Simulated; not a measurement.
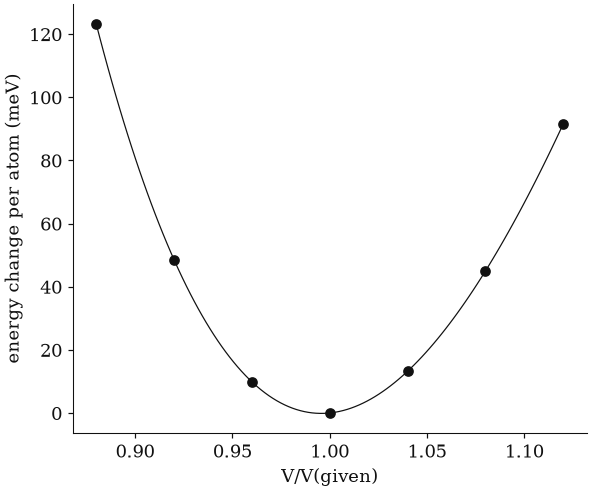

The figure shows the energy change per atom against V/V(given).

How it was computed, with an electronic-structure code: plane-wave DFT, scalar-relativistic PAW made under PBE with cores redone for the functional, no dispersion; the given relaxed cell is scaled uniformly, energy at zero smearing counts from the unscaled cell, pressure at the given Fermi-Dirac smearing is positive in compression. Level: revPBE, no spin polarisation.

For which of these solids was it computed?
A. Ge, Fm-3m (No. 225), 19.9 Å³/atom
B. Sr, P6_3/mmc (No. 194), 57.9 Å³/atom
C. Fe, Pm-3m (No. 221), 11.9 Å³/atom

C, Fe: energy change per atom from 0 meV to 123 meV, V0 11.84 Å³/atom, B0 197 GPa. The others give: Ge, energy change per atom from 0.00 meV to 69.04 meV, V0 20.03 Å³/atom, B0 58 GPa; Sr, energy change per atom from 0.00 meV to 33.49 meV, V0 57.92 Å³/atom, B0 10.9 GPa.

For Fe, limits of the calculation: held non-magnetic: a magnetic state may lie lower.

Cost: 21 timed runs behind this (revPBE equation of state) took 0.6 to 1.7 s of wall time each (median 0.87 s), on 2 threads of Arm Neoverse V2 or Intel Xeon Platinum 8488C (Sapphire Rapids), where recorded. Some hosts were shared with other jobs. The program was a development build.
